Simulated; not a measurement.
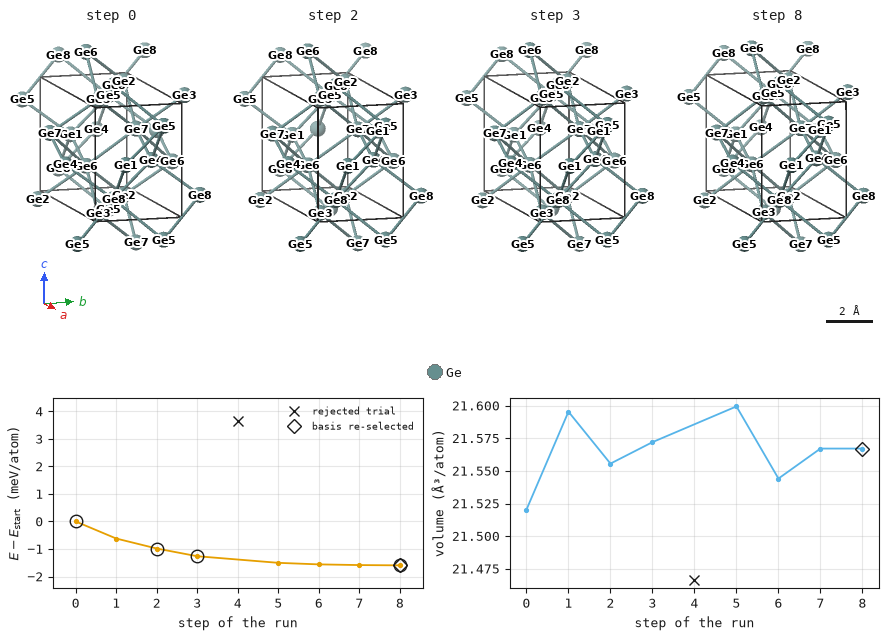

Frames of a relaxation of crystalline Ge (a generated structure, set up in Pnma), marked on the history of the run. The picture is a ball-and-stick view of the cell of the calculation, seen slightly off an axis.

The calculation used an electronic-structure code, DFT PBE, scalar-relativistic, plane waves, PAW. (plane-wave cutoff 420 eV; k-point mesh 6 × 10 × 8; occupations gaussian; smearing width 0.1 eV; no spin polarisation; cell and atoms relaxed; force threshold 0.01 eV/Å; at most 80 steps)

What happens along the run?

Answer. After 6 accepted moves (8 points after the start) the energy has fallen by 1.6 meV per atom. The largest force component goes from 0.048 to 0.0029 eV/Å. The pressure goes from 0.23 to 0.00 GPa. The line search rejected the trial step at point 4 of the run, counted from 0. At 1 point the geometry stayed and the basis and grid were re-selected for the new cell (energy shift of less than 0.05 meV per atom at most each time). The largest moves relative to the cell, 0.070 Å, are those of Ge1, Ge2, Ge3 and Ge4. Ge1 goes along [−1 0 −2]. Cell: a 8.465 → 8.545 Å (+0.9 %), b 3.983 → 3.883 Å (−2.5 %), c 5.107 → 5.200 Å (+1.8 %). Volume +0.2 %. Among the contacts that change: Ge5–Ge8 2.851 → 2.800 Å, Ge1–Ge6 2.581 → 2.611 Å, Ge1–Ge5 2.636 → 2.654 Å. Bond angles that change, for instance: Ge5–Ge1–Ge5 98.1° → 94.0°, Ge5–Ge1–Ge8 101.0° → 104.0°, Ge1–Ge5–Ge4 79.0° → 76.0°. The space group stays Pnma (No. 62). Energy changes below include the shifts from bases selected anew. From step 0 to 2: Ge atoms move most (0.04 Å), volume +0.2 %, energy −1.0 meV per atom. From step 2 to 3: Ge atoms move most (0.02 Å), energy −0.3 meV per atom. From step 3 to 8: energy −0.3 meV per atom.

Timing: the PBE cell relaxation behind this (8 atoms in its input) took 16 min (wall time) on one thread of Intel Xeon Platinum 8488C (Sapphire Rapids), with a peak memory of 1.1 GiB. The command was `dft run input.yaml --threads 1 --pin off --max-ram 2560MiB --backend cpu --events-out ev --progress --plain --runs-dir out`. The host was shared, so the time is rough. The program was a development build.
